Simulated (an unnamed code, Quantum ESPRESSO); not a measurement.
# silicene, 1 layer in a field-effect set-up, part 2 of 7

Wanted: induced charge and band edges of silicene, 1 layer beside a charged plate.

Quantum ESPRESSO 7.5; plane-wave DFT, PBE, PseudoDojo norm-conserving pseudopotentials; geometry by the unnamed code with PAW datasets.

So far. Step 2 (Geometry from the unnamed code): Little changed from the start: no atom moved by 0.005 Å and no cell edge by 0.1 %.

**3. Ground state: neutral sheet, no gate**

The neutral sheet is the reference for densities and bands.

Level of this step: plane-wave DFT, PBE, PseudoDojo norm-conserving pseudopotentials (Quantum ESPRESSO 7.5).

Input file g0.in:

```
&control
  prefix = 'g0'
  outdir = './out'
  pseudo_dir = './pseudo'
  calculation = 'scf'
  tprnfor = .true.
  tefield = .true.
  dipfield = .true.
/
&system
  ibrav = 0
  nat = 2
  ntyp = 1
  ecutwfc = 28
  ecutrho = 112
  occupations = 'smearing'
  smearing = 'fd'
  degauss = 0.004
  edir = 3
  emaxpos = 0.246352
  eopreg = 0.01
  eamp = 0.0
  nbnd = 10
/
&electrons
  conv_thr = 1e-07
  mixing_beta = 0.4
  electron_maxstep = 120
  mixing_mode = 'local-TF'
/
ATOMIC_SPECIES
  Si  28.0850  Si.dojo-sr-pbe-0.4.1-standard.upf
CELL_PARAMETERS angstrom
  3.86999999997357 0.00000000000000 0.00000000000000
  -1.93499999998679 3.35151831262289 0.00000000000000
  0.00000000000000 0.00000000000000 22.45000000000000
ATOMIC_POSITIONS crystal
  Si  0.666666666667 0.333333333333 0.489977728300
  Si  0.333333333333 0.666666666667 0.510022271700
K_POINTS automatic
  12 12 1 0 0 0
```

Run with:

```
> OMP_NUM_THREADS=1 mpirun -n 2 pw.x -nk 2 -in g0.in > g0.out
```

What it wrote:

```text
Program PWSCF v.7.5 starts
[citation notice left out]

     Parallel version (MPI & OpenMP), running on       2 processor cores
     Number of MPI processes:                 2
     Threads/MPI process:                     1

     MPI processes distributed on     1 nodes
[...]
Current dimensions of program PWSCF are:
     Max number of different atomic species (ntypx) = 10
     Max number of k-points (npk) =  40000
     Max angular momentum in pseudopotentials (lmaxx) =  4
     Presently no symmetry can be used with electric field

     K-points division:     npool     =       2
     Subspace diagonalization in iterative solution of the eigenvalue problem:
     a serial algorithm will be used

     G-vector sticks info
     --------------------
     sticks:   dense  smooth     PW     G-vecs:    dense   smooth      PW
     Sum         421     421    139                39431    39431    7673

     Using Slab Decomposition

     bravais-lattice index     =            0
     lattice parameter (alat)  =       7.3132  a.u.
     unit-cell volume          =    1965.0134 (a.u.)^3
     number of atoms/cell      =            2
     number of atomic types    =            1
     number of electrons       =         8.00
     number of Kohn-Sham states=           10
     kinetic-energy cutoff     =      28.0000  Ry
     charge density cutoff     =     112.0000  Ry
     scf convergence threshold =      1.0E-07
     mixing beta               =       0.4000
     number of iterations used =            8  local-TF  mixing
     Exchange-correlation= PBE
                           (   1   4   3   4   0   0   0)

     celldm(1)=   7.313240  celldm(2)=   0.000000  celldm(3)=   0.000000
     celldm(4)=   0.000000  celldm(5)=   0.000000  celldm(6)=   0.000000

     crystal axes: (cart. coord. in units of alat)
               a(1) = (   1.000000   0.000000   0.000000 )
               a(2) = (  -0.500000   0.866025   0.000000 )
               a(3) = (   0.000000   0.000000   5.801034 )

     reciprocal axes: (cart. coord. in units 2 pi/alat)
               b(1) = (  1.000000  0.577350 -0.000000 )
               b(2) = (  0.000000  1.154701  0.000000 )
               b(3) = (  0.000000 -0.000000  0.172383 )

     PseudoPot. # 1 for Si read from file:
     ./pseudo/Si.dojo-sr-pbe-0.4.1-standard.upf
     Pseudo is Norm-conserving + core correction, Zval =  4.0
     Generated using ONCVPSP code by D. R. Hamann
     Using radial grid of 1510 points,  6 beta functions with:
                l(1) =   0
                l(2) =   0
                l(3) =   1
                l(4) =   1
                l(5) =   2
                l(6) =   2

     atomic species   valence    mass     pseudopotential
     Si                4.00    28.08500     Si( 1.00)

     No symmetry found

   Cartesian axes

     site n.     atom                  positions (alat units)
         1        Si     tau(   1) = (   0.5000000   0.2886751   2.8423773  )
         2        Si     tau(   2) = (  -0.0000000   0.5773503   2.9586563  )

     number of k points=    74  Fermi-Dirac smearing, width (Ry)=  0.0040
                       cart. coord. in units 2pi/alat
        k(    1) = (   0.0000000   0.0000000   0.0000000), wk =   0.0138889
        k(    2) = (   0.0000000   0.0962250   0.0000000), wk =   0.0277778
        k(    3) = (   0.0000000   0.1924501   0.0000000), wk =   0.0277778
        k(    4) = (   0.0000000   0.2886751   0.0000000), wk =   0.0277778
        k(    5) = (   0.0000000   0.3849002   0.0000000), wk =   0.0277778
        k(    6) = (   0.0000000   0.4811252   0.0000000), wk =   0.0277778
        k(    7) = (   0.0000000  -0.5773503   0.0000000), wk =   0.0138889
        k(    8) = (   0.0833333   0.0481125   0.0000000), wk =   0.0277778
        k(    9) = (   0.0833333   0.1443376   0.0000000), wk =   0.0277778
        k(   10) = (   0.0833333   0.2405626   0.0000000), wk =   0.0277778
[...]
k(   74) = (  -0.5000000  -0.8660254   0.0000000), wk =   0.0138889

     Dense  grid:    39431 G-vectors     FFT dimensions: (  25,  25, 144)

     Initial potential from superposition of free atoms

     starting charge       7.9988, renormalised to       8.0000

     negative rho (up, down):  1.510E-04 0.000E+00

     Adding external electric field

     Computed dipole along edir(3) :
        Dipole                0.0000 Ry au,          0.0000 Debye
        Dipole field          0.0000 Ry au,

        Potential amp.       -0.0000 Ry
        Total length         42.0001 bohr

     Starting wfcs are    8 randomized atomic wfcs +    2 random wfcs

     Self-consistent Calculation

     iteration #  1     ecut=    28.00 Ry     beta= 0.40
     Davidson diagonalization with overlap
     ethr =  1.00E-02,  avg # of iterations =  6.8

     Threshold (ethr) on eigenvalues was too large:
     Diagonalizing with lowered threshold

     Davidson diagonalization with overlap
     ethr =  8.05E-04,  avg # of iterations =  1.4

     negative rho (up, down):  1.517E-08 0.000E+00

     Adding external electric field

     Computed dipole along edir(3) :
        Dipole               -0.0298 Ry au,         -0.0757 Debye
        Dipole field         -0.0002 Ry au,

        Potential amp.        0.0160 Ry
        Total length         42.0001 bohr

     total energy              =     -16.84276576 Ry
     estimated scf accuracy    <       0.06703709 Ry

     iteration #  2     ecut=    28.00 Ry     beta= 0.40
[...]
Dipole               -0.1370 Ry au,         -0.3481 Debye
[...]
total energy              =     -16.82888012 Ry
     estimated scf accuracy    <       0.03765045 Ry

     iteration #  3     ecut=    28.00 Ry     beta= 0.40
[...]
Dipole               -0.2056 Ry au,         -0.5226 Debye
[...]
total energy              =     -16.83167964 Ry
     estimated scf accuracy    <       0.00336412 Ry

     iteration #  4     ecut=    28.00 Ry     beta= 0.40
[...]
Dipole               -0.2411 Ry au,         -0.6129 Debye
[...]
total energy              =     -16.83134450 Ry
     estimated scf accuracy    <       0.00252710 Ry

     iteration #  5     ecut=    28.00 Ry     beta= 0.40
[...]
negative rho (up, down):  3.023E-04 0.000E+00

[...]
Dipole               -0.2357 Ry au,         -0.5992 Debye
[...]
total energy              =     -16.83105402 Ry
     estimated scf accuracy    <       0.00168884 Ry

     iteration #  6     ecut=    28.00 Ry     beta= 0.40
[...]
negative rho (up, down):  6.248E-04 0.000E+00

[...]
Dipole               -0.1798 Ry au,         -0.4569 Debye
[...]
total energy              =     -16.83091301 Ry
     estimated scf accuracy    <       0.00091021 Ry

     iteration #  7     ecut=    28.00 Ry     beta= 0.40
[...]
negative rho (up, down):  1.630E-04 0.000E+00

[...]
Dipole               -0.0969 Ry au,         -0.2462 Debye
[...]
total energy              =     -16.83070547 Ry
     estimated scf accuracy    <       0.00068252 Ry

     iteration #  8     ecut=    28.00 Ry     beta= 0.40
[...]
negative rho (up, down):  2.037E-03 0.000E+00

[...]
Dipole               -0.0259 Ry au,         -0.0659 Debye
[...]
total energy              =     -16.83060825 Ry
     estimated scf accuracy    <       0.00028805 Ry

     iteration #  9     ecut=    28.00 Ry     beta= 0.40
[...]
c_bands:  1 eigenvalues not converged
[...]
negative rho (up, down):  2.039E-03 0.000E+00

[...]
Dipole               -0.0087 Ry au,         -0.0221 Debye
[...]
total energy              =     -16.83060835 Ry
     estimated scf accuracy    <       0.00007735 Ry

     iteration # 10     ecut=    28.00 Ry     beta= 0.40
[...]
c_bands:  1 eigenvalues not converged
[...]
negative rho (up, down):  1.555E-03 0.000E+00

[...]
Dipole               -0.0082 Ry au,         -0.0209 Debye
[...]
total energy              =     -16.83061037 Ry
     estimated scf accuracy    <       0.00001898 Ry

     iteration # 11     ecut=    28.00 Ry     beta= 0.40
[...]
negative rho (up, down):  7.445E-04 0.000E+00

[...]
Dipole               -0.0032 Ry au,         -0.0081 Debye
[...]
total energy              =     -16.83060555 Ry
     estimated scf accuracy    <       0.00000933 Ry

     iteration # 12     ecut=    28.00 Ry     beta= 0.40
[...]
c_bands:  1 eigenvalues not converged
     c_bands:  1 eigenvalues not converged
     c_bands:  1 eigenvalues not converged
[...]
negative rho (up, down):  6.447E-04 0.000E+00

[...]
Dipole               -0.0021 Ry au,         -0.0053 Debye
[...]
total energy              =     -16.83060626 Ry
     estimated scf accuracy    <       0.00000171 Ry

     iteration # 13     ecut=    28.00 Ry     beta= 0.40
[...]
negative rho (up, down):  9.807E-05 0.000E+00

[...]
Dipole               -0.0002 Ry au,         -0.0005 Debye
[...]
total energy              =     -16.83060548 Ry
     estimated scf accuracy    <       0.00000090 Ry

     iteration # 14     ecut=    28.00 Ry     beta= 0.40
[...]
c_bands:  1 eigenvalues not converged
     c_bands:  1 eigenvalues not converged
[...]
Dipole               -0.0001 Ry au,         -0.0002 Debye
[...]
End of self-consistent calculation

          k = 0.0000 0.0000 0.0000 (  4955 PWs)   bands (ev):

   -14.1552  -6.2369  -4.3341  -4.3341  -1.2383  -0.4851  -0.1008  -0.1008
     1.2309   1.3884

          k = 0.0000 0.0962 0.0000 (  4897 PWs)   bands (ev):

   -14.0745  -6.1825  -4.9422  -4.4778  -0.8278  -0.4315  -0.0242   0.1992
     1.3218   1.4739

          k = 0.0000 0.1925 0.0000 (  4883 PWs)   bands (ev):

   -13.8339  -6.3854  -5.7238  -4.8077  -0.9777  -0.3114   0.9915   1.0122
     1.5909   1.6678

          k = 0.0000 0.2887 0.0000 (  4901 PWs)   bands (ev):

   -13.4401  -7.5550  -5.4636  -5.1664  -1.4071  -0.4073   1.2782   2.0497
     2.0880   2.2685

          k = 0.0000 0.3849 0.0000 (  4895 PWs)   bands (ev):

   -12.9106  -8.7463  -5.4613  -4.9770  -1.7892  -1.0601   1.4567   2.6746
     2.9037   3.1951

          k = 0.0000 0.4811 0.0000 (  4930 PWs)   bands (ev):

   -12.3071  -9.7635  -5.6499  -4.4215  -2.1293  -1.7799   2.0315   3.4213
     3.5577   3.7066

[...]
the Fermi energy is    -3.0786 ev

!    total energy              =     -16.83060585 Ry
     estimated scf accuracy    <       0.00000003 Ry
     smearing contrib. (-TS)   =      -0.00015493 Ry
     internal energy E=F+TS    =     -16.83045091 Ry

     The total energy is F=E-TS. E is the sum of the following terms:
     one-electron contribution =     -94.36324504 Ry
     hartree contribution      =      47.94767426 Ry
     xc contribution           =      -6.02044253 Ry
     ewald contribution        =      35.60556240 Ry
     electric field correction =       0.00000000 Ry

     convergence has been achieved in  14 iterations

     Forces acting on atoms (cartesian axes, Ry/au):

     atom    1 type  1   force =     0.00000005    0.00000003   -0.00016013
     atom    2 type  1   force =    -0.00000005   -0.00000003    0.00016013

     Total force =     0.000226     Total SCF correction =     0.000036
     SCF correction compared to forces is large: reduce conv_thr to get better values

[...]
=------------------------------------------------------------------------------=
   JOB DONE.
=------------------------------------------------------------------------------=
[key lines of the parts left out:]
Dipole field         -0.0000 Ry au,
```

This step gave:

| Property | Result |
| --- | --- |
| free energy | -228.9921 eV |
| energy at zero smearing | -228.9910 eV |
| Fermi energy | -3.079 eV |
| dipole along the normal | -4.16e-5 e·Å |
| valence top, on the run's zero | -3.079 eV |
| conduction bottom, on the run's zero | -3.078 eV |
| gap by band count | 7.94e-5 eV |

By band count these two levels touch or overlap: there is no gap, and they are no band edges.

The run needed 14 iterations to bring the estimated error under 1e-07 Ry.

**4. Density by pp.x**

plot_num = 0 writes the valence density.

Input file g0.rho.in:

```
&inputpp
  prefix = 'g0'
  outdir = './out'
  filplot = 'g0.rho.dat'
  plot_num = 0
/
```

Run with:

```
> OMP_NUM_THREADS=1 mpirun -n 2 pp.x -in g0.rho.in > g0.rho.out
```

What it wrote:

```text
[banner, memory and clock lines left out]
Program POST-PROC v.7.5 starts

          URL

     ./out/g0.save/

     IMPORTANT: XC functional enforced from input :
     Exchange-correlation= PBE
                           (   1   4   3   4   0   0   0)
     Any further DFT definition will be discarded
     Please, verify this is what you really want

     Adding external electric field

     Computed dipole along edir(3) :
        Dipole               -0.0001 Ry au,         -0.0002 Debye
        Dipole field         -0.0000 Ry au,

        Potential amp.        0.0000 Ry
        Total length         42.0001 bohr

     Calling punch_plot, plot_num =   0
     Writing data to file  g0.rho.dat
     Message from routine chdens:
     namelist plot not found or invalid, exiting
```

Numbers from this step:

| Property | Result |
| --- | --- |
| electrons by integration | 8.000 e |

Mean over planes. Valence density, planar mean against z:

```tsv
z (Å)	valence density, planar mean (e/Å³)
6	1.8e-6
8	5.2e-4
10	0.0935
12	0.197
14	0.00177
16	6.6e-6
```

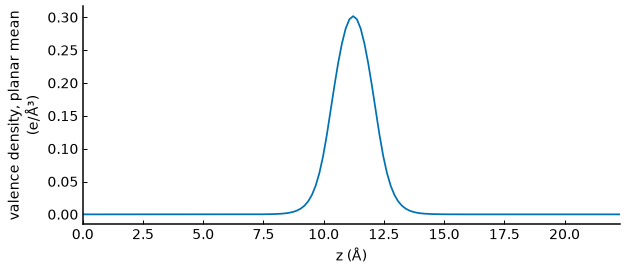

Valence density, planar mean against z.

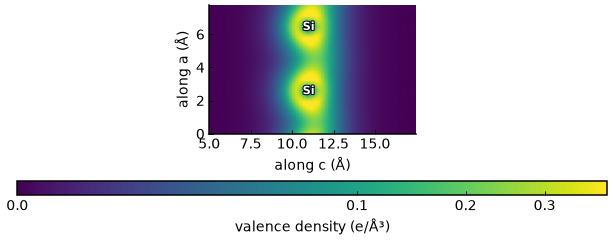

Valence density in the ca plane at fractional y = 0.333, with atoms of Si within 0.2 Å of it. It is the smooth field of the valence electrons, not physical close to the nuclei. The colour scale is stretched toward low values. The far vacuum is left out of the map.

**5. Electrostatic potential**

The neutral sheet's potential is written as the reference.

Input file g0.pot.in:

```
&inputpp
  prefix = 'g0'
  outdir = './out'
  filplot = 'g0.pot.dat'
  plot_num = 11
/
```

Run with:

```
> OMP_NUM_THREADS=1 mpirun -n 2 pp.x -in g0.pot.in > g0.pot.out
```

(Continued in part 3 of 7.)

[Logs are printed without paths, hosts, clocks, repeated set-up lines and the standing remarks that a program may print on its own settings, such as how far it seeks lower states.]

[Hosts, paths, dates, database ids (printed as entryN), source tags and the programs' standing remarks are cut or masked in the printed files.]

[Maps of the electrostatic potential energy from the unnamed code leave out the sawtooth potential of an applied field or a dipole correction, so their vacuum need not be flat; planar profiles and work functions include it.]
